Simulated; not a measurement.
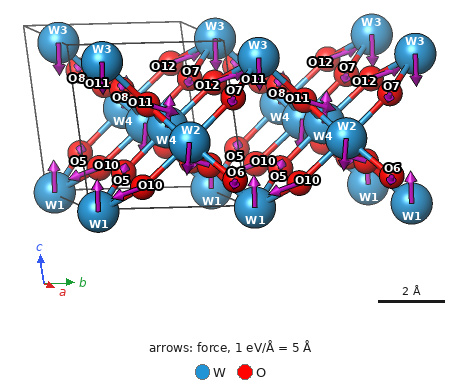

Starting geometry of a crystal of WO2 (a generated structure, set up in P2_1/c) with the computed forces as purple arrows. A ball-and-stick model of the cell of the calculation, repeated 2 × 2 × 1 with one cell outlined, seen slightly off an axis.

Theory: DFT, PBE, plane-wave PAW, default files, scalar-relativistic, frozen cores. Set-up: plane-wave cutoff 420 eV; k-point mesh 8 × 8 × 8; occupations fermi dirac; smearing width 0.05 eV; collinear spin; potentials kind: paw, frozen_core: stored; atoms relaxed in a fixed cell; force threshold 0.02 eV/Å; at most 60 steps.

What follows when this structure is relaxed?

Answer. It isn't relaxed: the largest force vector, on O atoms, is 0.21 eV/Å. The final displacements follow the starting forces only in part (cosine between the two patterns 0.39). After 4 accepted moves (5 points after the start) the energy has fallen by 3.3 meV per atom. Largest force component: 0.21 eV/Å at the start, 0.012 eV/Å at the end. 1 step only repeated the SCF at the same geometry. The largest moves, 0.11 Å, are those of O atoms. By element the largest moves are O 0.11 Å, W 0.01 Å. The cell stays as it was. Some distances before and after: O–W 1.933 → 1.945 Å, O–W 1.979 → 1.989 Å, W–W 3.094 → 3.103 Å, W–W 2.491 → 2.485 Å. The space group stays P2_1/c (No. 14). The program noted that the starting moments weren't kept. The run took 2.3 min on 4 threads of Intel(R) Xeon(R) 6975P-C (Granite Rapids), on a shared host, peak memory 2.5 GiB.
